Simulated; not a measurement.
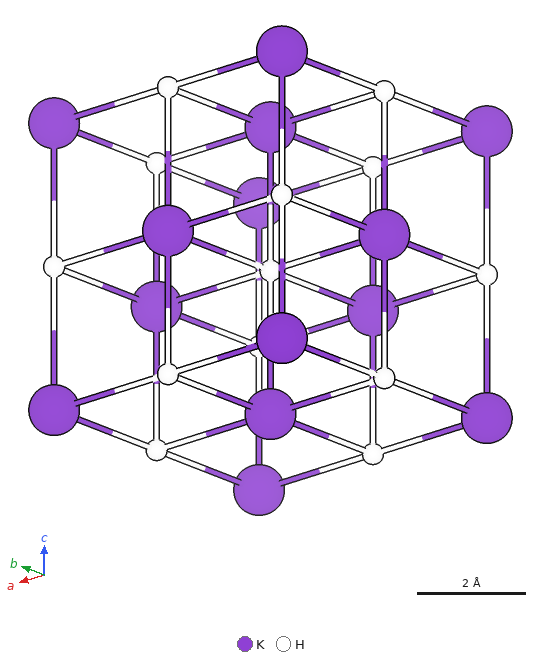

Lattice vibrations of crystalline KH (a generated structure), space group Fm-3m (No. 225), at the zone centre. Style: ball-and-stick. Shown: the conventional cell (4 times the calculation's cell), from a free direction. Lengths and directions refer to the drawn axes.

Computed with an electronic-structure code, DFT PBE, scalar-relativistic, plane waves, PAW.

Input
```yaml
crystal:
  lattice:
    - [0.0, 2.8487650168, 2.8487650168]
    - [2.8487650168, 0.0, 2.8487650168]
    - [2.8487650168, 2.8487650168, 0.0]
  atoms:
    - { symbol: K, position: [0.0, 0.0, 0.0] }
    - { symbol: H, position: [0.5, 0.5, 0.5] }
basis:
  ecutwfc: 420
kpoints:
  mp_grid: { grid: [8, 8, 8] }
hamiltonian:
  xc: pbe
scf:
  occupations: { method: fixed }
output:
  eigenvalues: true
phonons:
  method: dfpt
  dielectric: true
  rigid_motions: translations
  eigenvectors: true
  qmesh: [4, 4, 4]
  temperatures: { t_max: 1000, t_step: 100 }
  qpath:
    path:
      - [[0.0, 0.0, 0.0], [0.5, 0.0, 0.5], [0.625, 0.25, 0.625]]
      - [[0.375, 0.375, 0.75], [0.0, 0.0, 0.0], [0.5, 0.5, 0.5], [0.5, 0.25, 0.75], [0.5, 0.0, 0.5]]
    npoints: 8
```

Run as
```bash
dft run input.yaml --threads 1 --pin off --max-ram 2560MiB --backend cpu --events-out ev --progress --plain --runs-dir out
```

Frequencies are those without the non-analytic (LO–TO) term.

Q: List the optical modes.

A: The calculation's cell holds 2 atoms, so there are 3 optical modes, in 1 level. The optical modes span T₁u. No level is unstable.

```json
{"level": "1", "symmetry": "T₁u", "frequency (cm⁻¹)": "434", "activity": "infrared-active"}
```

The modes drawn as arrows (one member of each degenerate set):

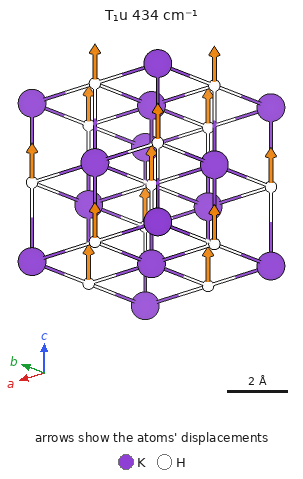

The PBE phonon run behind this took 4.7 min of wall time on one thread of Arm Neoverse N1, with a peak memory of 0.73 GiB. The host was shared, and the program was a development build.
